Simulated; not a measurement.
GdN: single-point calculation

System: GdN (Pm-3m, 2 atoms in the cell).
Method: DFT LDA+U, scalar-relativistic, plane waves, PAW, Ueff = 1 eV on Gd atom 1 f, spin-polarised.

The structure was built on a prototype by a generator; it need not be a known phase. It belongs to a series of runs on one base structure; here: ferromagnetic start, free, default search. Figures and captions count atoms from 1; the log counts them from 0 in places.

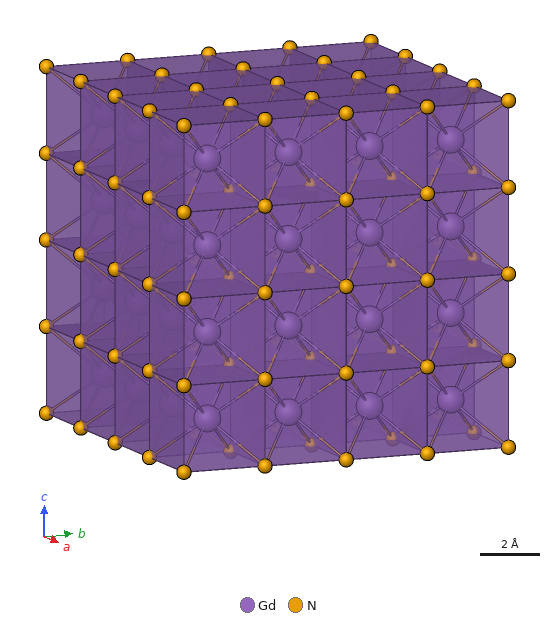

**Figure 1.** The input geometry (polyhedral view of the cell of the calculation, repeated 3 × 3 × 3, seen slightly off an axis; polyhedra are completed across the faces of the cell). An atom can appear more than once, as a periodic image.

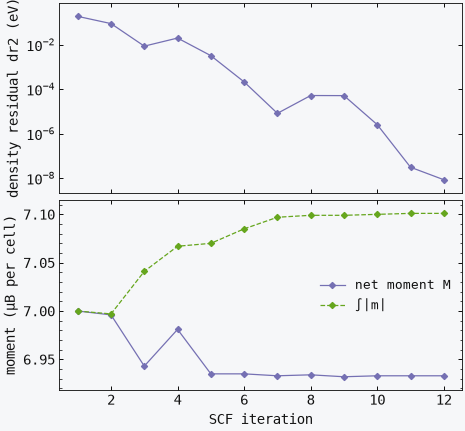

**Figure 2.** Convergence of the self-consistent field: density residual dr2 and magnetic moment against the SCF iteration. The residual falls unevenly and jumps up by a factor of two or more 2 times on the way down. The net moment stays at 6.9 μB per cell.

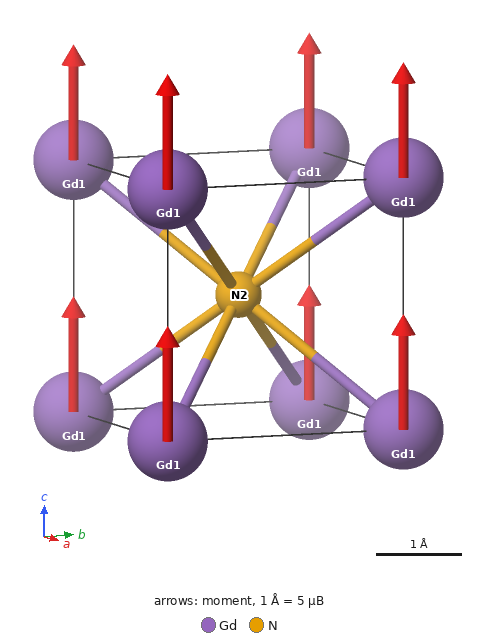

**Figure 3.** Magnetic moments of the sites as red arrows (ball-and-stick view of the cell of the calculation, seen slightly off an axis; atoms are numbered from 1 in the order of the input); small moments hardly show. The run is collinear, so the axis drawn is arbitrary. Site moments: Gd1 (6.86 μB); N2 (−0.08 μB). They are counted near the atoms and needn't add up to the moment of the cell.

The input and output of the run follow.

### Input file
```yaml
crystal:
  lattice:
    - [2.99355465, 0.0, 0.0]
    - [0.0, 2.99355465, 0.0]
    - [0.0, 0.0, 2.99355465]
  atoms:
    - { symbol: Gd, position: [0.0, 0.0, 0.0], spin: 7.0 }
    - { symbol: "N", position: [0.5, 0.5, 0.5] }
basis:
  ecutwfc: 420
  ecutrho_ratio: 4
kpoints:
  mp_grid: { grid: [6, 6, 6] }
hamiltonian:
  xc: lda
  hubbard: { sites: [{ site: 0, l: f, u_eff: 1.0 }] }
scf:
  occupations: { method: gaussian, width: 0.05 }
output:
  forces: true
  stress: true
  eigenvalues: true
  populations: true
  hubbard: { sites: [{ site: 0, l: f }] }
magnetization:
  spin_polarized: true
```

Launched with:
```bash
dft run input.yaml --threads 2 --pin off --max-ram 3072MiB --backend cpu --events-out ev --progress --plain --runs-dir out
```

### What the program printed
```
Gd: projections on atomic orbitals take those of the free atom [Kr 4d10] 4f7 5s2 5p6 5d1 6s2, of charge +0.00 (hamiltonian.pseudopotentials.projection_atoms); the dataset's partial waves leave at most 2.5e-4 of an orbital's norm unspanned inside its sphere
N: projections on atomic orbitals take those of the free atom [He] 2s2 2p3, of charge +0.00 (hamiltonian.pseudopotentials.projection_atoms); the dataset's partial waves leave at most 9.3e-9 of an orbital's norm unspanned inside its sphere
Engine: dft, x86_64-unknown-linux-gnu
Pseudopotentials: kind: paw
Pseudopotential: Gd, paw, valence charge 18, recommended cutoff 420 eV (normal), Gd.paw
Pseudopotential: N, paw, valence charge 5, recommended cutoff 420 eV (normal), N.paw
Functional definition: SPW92
  exchange = slater_x
  correlation = pw_c
Crystal: 2 atoms, lattice volume = 26.826 Å³
Basis set: ecut = 420 eV, 515 PW (Γ)
Bands: 19, of which v1, the nominal top of the filled ones, is band 12 counted from 1 (11 counted from 0)
Symmetry: 48 space group operations
Space group: Pm-3m (ITA 221), of the structure as read, at distance tolerance 3.0e-5 Å
Magnetic group: BNS 221.92 (UNI 1594), of the structure as read, at distance tolerance 3.0e-5 Å
k-points: 20 of 216
Non-local potential: Gd, projectors of the file, l = 0: 3, l = 1: 2, l = 2: 2, l = 3: 3
Non-local potential: N, projectors of the file, l = 0: 2, l = 1: 2, l = 2: 1
PAW form: soft (Blöchl's): semilocal exchange-correlation on the pseudo side does not see the compensation charge
PAW frozen core: Gd, regenerated for the run's functional, and the local potential with it (the file was generated under x = pbe(κ = 0.804, μ = 0.2195149727645171), c = pbe(β = 0.06672455060314922))
PAW frozen core: N, regenerated for the run's functional, and the local potential with it (the file was generated under x = pbe(κ = 0.804, μ = 0.2195149727645171), c = pbe(β = 0.06672455060314922))
PAW one-centre angular grid: Gd, 590 points (default); XC on 64 Gauss nodes
PAW one-centre angular grid: N, 110 points (default); XC on 64 Gauss nodes
Initial density: superposition of atomic densities (chi_scale 0.1, normalization cell, long waves kept (reshape's long-wave potential 0.00 eV rms))
Starting moments: Σ|m| = 7 μB on 1 of 2 sites
Initial wavefunctions: pseudopotential atomic-orbital guess
Functional: x = slater, c = lda
iter 1 solved again at ethr=8.22e-4 eV; its pass at ethr=3.10e-3 eV (dr2=1.89e-1 eV) is discarded
SCF iter   1: F=—  HF=-9502.407581 eV  |F-HF|=—  |Δ(HF+E_count)|=         —  Δρ=3.89e-2 (↑2.49e-2 ↓3.89e-2)  dr2=1.88e-1  dr2_m=1.59e-1  M=7.000 μB ∫|m|=7.000 μB  β_m=0.30  ethr=8.22e-4  ⟨swp⟩=1.0  Hψ=4348  notcnv=0
Mixer restart at iter 1: flushing history
preconditioner: auto → none  [insulator: Δε(μ)=0.094 eV  Ē_g=12.501 eV  σ=0.050 eV  W_gap=0.59  n_scr=6 (ndim 8)  ℏωp=32.9 eV  f_vac=0.000  D(μ)=1.21/eV (n_scr^D=6)  ε∞_Penn≈7.9]
SCF iter   2: F=—  HF=-9502.465229 eV  |F-HF|=—  |Δ(HF+E_count)|=   5.76e-2  Δρ=2.88e-2 (↑1.82e-2 ↓2.88e-2)  dr2=8.89e-2  dr2_m=9.33e-2  M=6.996 μB ∫|m|=6.997 μB  β_m=0.65  ethr=8.19e-4  ⟨swp⟩=2.0  Hψ=943  notcnv=0
SCF iter   3: F=—  HF=-9502.594994 eV  |F-HF|=—  |Δ(HF+E_count)|=   1.30e-1  Δρ=4.16e-3 (↑4.16e-3 ↓2.98e-3)  dr2=8.61e-3  dr2_m=1.53e-3  M=6.943 μB ∫|m|=7.041 μB  β_m=0.67  ethr=3.87e-4  ⟨swp⟩=2.5  Hψ=1498  notcnv=0
SCF iter   4: F=—  HF=-9502.602480 eV  |F-HF|=—  |Δ(HF+E_count)|=   7.49e-3  Δρ=5.29e-3 (↑3.02e-3 ↓5.29e-3)  dr2=1.99e-2  dr2_m=8.43e-4  M=6.981 μB ∫|m|=7.067 μB  β_m=0.67  ethr=3.74e-5  ⟨swp⟩=2.4  Hψ=1507  notcnv=0
SCF iter   5: F=—  HF=-9502.606703 eV  |F-HF|=—  |Δ(HF+E_count)|=   4.22e-3  Δρ=2.76e-3 (↑2.76e-3 ↓8.10e-4)  dr2=3.21e-3  dr2_m=5.17e-4  M=6.935 μB ∫|m|=7.070 μB  β_m=0.59  ethr=3.74e-5  ⟨swp⟩=2.9  Hψ=1534  notcnv=0  defer=5
SCF iter   6: F=—  HF=-9502.607603 eV  |F-HF|=—  |Δ(HF+E_count)|=   9.00e-4  Δρ=1.13e-3 (↑1.13e-3 ↓5.81e-4)  dr2=2.12e-4  dr2_m=1.54e-4  M=6.935 μB ∫|m|=7.085 μB  β_m=0.71  ethr=1.40e-5  ⟨swp⟩=1.7  Hψ=1135  notcnv=0  defer=4
SCF iter   7: F=—  HF=-9502.608040 eV  |F-HF|=—  |Δ(HF+E_count)|=         —  Δρ=3.36e-4 (↑3.36e-4 ↓2.08e-4)  dr2=8.18e-6  dr2_m=1.76e-5  M=6.933 μB ∫|m|=7.097 μB  β_m=0.71  ethr=9.22e-7  ⟨swp⟩=2.0  Hψ=1368  notcnv=0  defer=4
Mixer restart at iter 7: flushing history
SCF iter   8: F=—  HF=-9502.608056 eV  |F-HF|=—  |Δ(HF+E_count)|=   1.63e-5  Δρ=2.96e-4 (↑9.08e-5 ↓2.96e-4)  dr2=5.18e-5  dr2_m=3.04e-6  M=6.934 μB ∫|m|=7.099 μB  β_m=0.71  ethr=3.55e-8  ⟨swp⟩=2.7  Hψ=1279  notcnv=0  defer=4
SCF iter   9: F=—  HF=-9502.608057 eV  |F-HF|=—  |Δ(HF+E_count)|=   1.32e-6  Δρ=3.08e-4 (↑3.08e-4 ↓9.29e-5)  dr2=5.12e-5  dr2_m=4.07e-6  M=6.932 μB ∫|m|=7.099 μB  β_m=0.42  ethr=3.55e-8  ⟨swp⟩=2.6  Hψ=1236  notcnv=0  defer=4
SCF iter  10: F=—  HF=-9502.608051 eV  |F-HF|=—  |Δ(HF+E_count)|=   6.53e-6  Δρ=9.77e-5 (↑9.77e-5 ↓2.48e-5)  dr2=2.53e-6  dr2_m=8.35e-7  M=6.933 μB ∫|m|=7.100 μB  β_m=0.75  ethr=3.55e-8  ⟨swp⟩=2.2  Hψ=1051  notcnv=0  defer=4
SCF iter  11: F=—  HF=-9502.608051 eV  |F-HF|=—  |Δ(HF+E_count)|=   1.01e-7  Δρ=1.24e-5 (↑1.24e-5 ↓5.93e-6)  dr2=3.08e-8  dr2_m=1.43e-8  M=6.933 μB ∫|m|=7.101 μB  β_m=0.62  ethr=1.10e-8  ⟨swp⟩=1.5  Hψ=834  notcnv=0  defer=4
SCF iter  12: F=-9502.608051 eV  HF=-9502.608051 eV  |F-HF|=6.17e-9  |Δ(HF+E_count)|=   1.80e-8  Δρ=5.49e-6 (↑1.75e-6 ↓5.49e-6)  dr2=8.44e-9  dr2_m=2.73e-9  M=6.933 μB ∫|m|=7.101 μB  ethr=1.34e-10  ⟨swp⟩=3.4  Hψ=2879  notcnv=0
SCF 1 converged in 12 iterations: F = -9502.608051 eV  dr2 = 8.44e-9
  greatest PAW one-centre occupation: 0.998 electrons in one spin orbital (limit 2), on the Gd atom at site 0 (counted from 0), in its partial waves of l = 0
SCF converged after 12 iterations
Magnetization: 6.9328 μB (14.9664 up, 8.0336 down)
Absolute magnetization: 7.1008 μB (∫|ρ↑−ρ↓|, with the PAW one-centre terms)
Spin contamination: 0.0799 ħ² per cell (⟨S²⟩ above its minimum at these occupations)
Per-site moments (μB) at R_I (Å): [(6.85975527244413, 1.0694039294882767), (-0.08201175236603461, 1.0694039294882767)]
Free energy (F): -9502.608051 eV
Harris-Foulkes:  -9502.608051 eV  (|F-HF|=6.17e-9)
Internal energy: -9502.606504 eV  (E = F + TS)
E sigma→0 (E₀):  -9502.607278 eV
Entropy (-TS):   -0.001547 eV (-0.773 meV/atom)
Fermi energy:    17.118809 eV
--- Per-component energies (eV) ---
  E_band       = 118.536218
  E_kinetic    = 535.953768
  E_local      = -1698.195817  (includes V_loc(G=0)·N_el)
  E_nonlocal   = 343.087830
  E_hartree    = 700.957747
  E_xc         = -293.170767
  E_vxc        = -331.577109  (∫ρ·V_xc dr)
  E_hubbard    = 0.087307  (on-site DFT+U / exact-exchange correction)
  E_vhub       = -3.394531  (the Hubbard potential's part of the band-sum identity)
  E_paw        = -6363.933478  (= ΣΔE_a)
  E_vpaw       = -129.256401  (= ΣTr[D̂ρ^β])
  E_aug_tail   = 0.000086  (compensation charges beyond the density's cutoff)
  E_ewald      = -2728.752258
  E_core_change = 1.359077  (= ΣΔE_core)
  E_smearing   = -0.001547  (= −TS)
  E_closure    = -0.000000  (closes the sum)
  Σ components = -9502.608051   (vs F -9502.608051, Δ=0.00e0)
--- Forces (eV/Å), atoms counted from 1 ---
  atom   1  Gd    -0.00000000     0.00000000    -0.00000000
  atom   2  N      0.00000000    -0.00000000    -0.00000000
  max |Σ_I F_I| component: 1.60e-29 eV/Å
--- Stress (GPa, compression-positive) ---
       -5.413696      -0.000000       0.000000
        0.000000      -5.413696       0.000000
        0.000000      -0.000000      -5.413696
  P = ⅓ Tr σ = -5.4137 GPa (-54.137 kbar)
--- Band table (eV; the first three rows and the last of 40) ---
  k-point 0 ↑: bands = ["-27.3050", "-3.8952", "-3.8952", "-3.8952", "3.6945", "12.9349", "12.9349", "12.9349", "12.9430", "12.9430", "12.9430", "13.1708", "16.0340", "16.0340", "17.5535", "17.5535", "17.5535", "22.1390", "24.7949"]
  k-point 1 ↑: bands = ["-27.2565", "-4.5037", "-3.8415", "-3.8415", "4.2023", "12.8300", "12.9017", "12.9527", "12.9527", "12.9839", "12.9839", "13.1573", "15.1832", "16.2923", "17.1156", "17.1156", "18.5140", "23.4339", "24.7702"]
  k-point 2 ↑: bands = ["-27.1576", "-5.5372", "-3.7318", "-3.7318", "5.1734", "12.6147", "12.8295", "12.9794", "12.9794", "13.1034", "13.1034", "13.1307", "13.3578", "16.2425", "16.2425", "16.8577", "21.7166", "24.8707", "24.8707"]
  k-point 19 ↓: bands = ["-23.7909", "-3.1099", "-3.1099", "-3.1099", "5.7560", "12.3390", "12.3390", "12.3390", "18.8542", "18.8542", "18.8542", "19.1251", "19.1591", "19.1591", "19.1591", "25.9390", "25.9390", "25.9390", "29.6919"]
Occupation matrices written to [file]
--- Löwdin populations: 2 sites ---
  site symbol       q [e]    m [muB]
     0     Gd     17.3745     7.0149
     1      N      5.5821    -0.0806
  spilling = 0.001890 (of n_electrons = 23.000000)
--- Occupation matrices: 1 shell (run DFT+U table (all-electron-ortho-atomic); ε = 2.30e-3) ---
  Gd0 f_4F: site group Oh (m-3m)
  Gd0 f_4F up     Tr n = 6.9788  λ = 0.995 0.995 0.995 0.997 0.999 0.999 0.999  [4× z3 0.25 (T1u 0.75) T1u(0.75) | 3× z(x2-y2) 0.33 (T2u 1.00) T2u(1.00)]
  Gd0 f_4F dn     Tr n = 0.1595  λ = 0.014 0.014 0.014 0.017 0.017 0.017 0.067  [3× z(x2-y2) 0.33 (T2u 1.00) T2u(1.00) | 3× z3 0.33 (T1u 1.00) T1u(1.00) | xyz 1.00 (A2u 1.00) A2u(1.00)]
  Tr n, λ and their labels are of the run-group-symmetrised matrices; stabiliser: 48 of 96 elements of G0×{1,Θ} (closed), max defect 4.3e-15 at τ = 4.9e-4
```

### Summary

```tsv
quantity	value
outcome	converged
space group (tolerance 0.01 Å)	Pm-3m (221)
electrons treated	23
free energy	−9502.6081 eV
Fermi energy	17.119 eV
gap on the k-point mesh	none (metallic)
net moment of the cell	6.93 μB
integrated absolute moment	7.10 μB
pressure	−5.41 GPa
largest force (length of the vector)	under 0.001 eV/Å
hardware	2 threads of Intel Xeon (Granite Rapids), 12 GiB of memory available, shared host
wall time	2.4 s (CPU time 3.9 s)
peak memory	0.42 GiB
```

### Notes

DFT+U on an f shell has many self-consistent states, and spin–orbit coupling is left out here. The cell is under a tension of 5.4 GPa at this level, so it is not at its volume of zero pressure.
